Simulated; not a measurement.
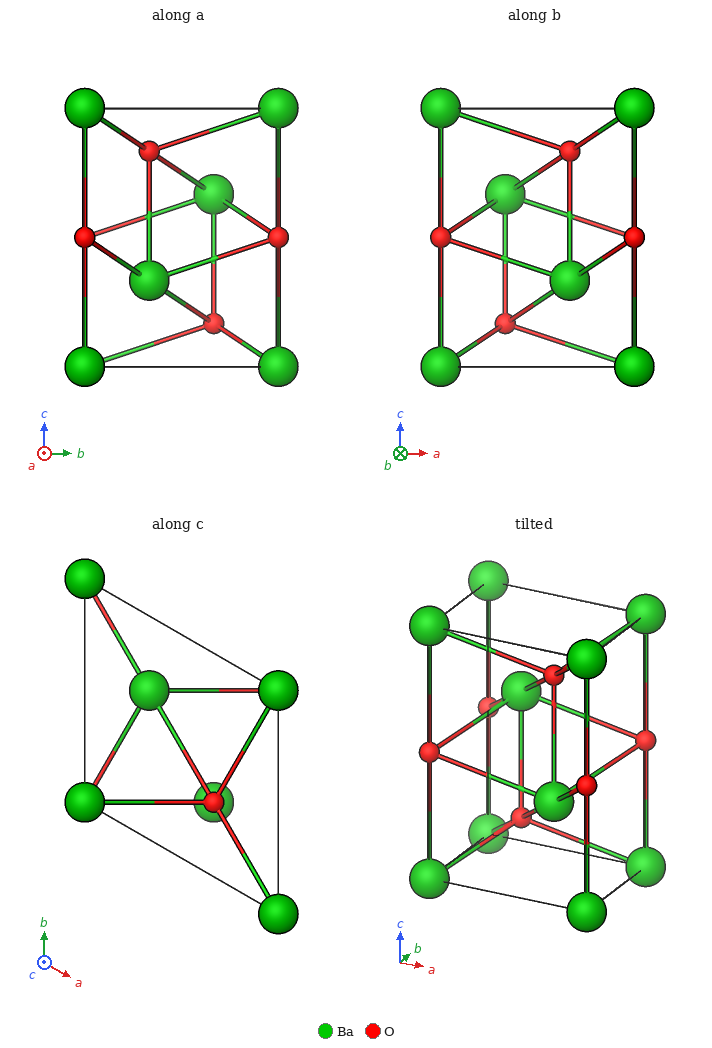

Ball-and-stick model, viewed along the a axis, along the b axis, along the c axis and slightly off an axis. The frame is the conventional unit cell; atoms at its boundary are shown with their periodic copies.

Lattice parameters: a = 4.6936 Å, b = 4.6936 Å, c = 5.4289 Å, α = 90.000°, β = 90.000°, γ = 120.000°.

> Express the structure as a CIF in P1 with every atom of the cell.

```cif
data_structure
_symmetry_space_group_name_H-M 'P 1'
_symmetry_Int_Tables_number 1
_cell_length_a 4.6936
_cell_length_b 4.6936
_cell_length_c 5.4289
_cell_angle_alpha 90.000
_cell_angle_beta 90.000
_cell_angle_gamma 120.000
_cell_volume 103.58
loop_
_atom_site_label
_atom_site_type_symbol
_atom_site_fract_x
_atom_site_fract_y
_atom_site_fract_z
_atom_site_occupancy
Ba1 Ba 0.0000 0.0000 0.0000 1
O1 O 0.0000 0.0000 0.5000 1
Ba2 Ba 0.6667 0.3333 0.3333 1
O2 O 0.6667 0.3333 0.8333 1
Ba3 Ba 0.3333 0.6667 0.6667 1
O3 O 0.3333 0.6667 0.1667 1
```

The model was built from a structure type filled with these elements by a generator (whether the compound takes this form wasn't checked). The cell was then strained or its atoms displaced on purpose. It went into a calculation with the program.

At this level of theory the cell isn't at rest (compressed, at 5 GPa), so its distances can differ from those at equilibrium, the more so the softer the solid.

Timing: the HSE06 single point behind this (2 atoms in its input) took 26 s of wall time on 4 threads (processor not recorded). Launch command: `dft run input.yaml --threads 4 --pin off --max-ram 3686MiB --backend cpu --events-out ev --progress --plain --runs-dir out`. The program was a development build.
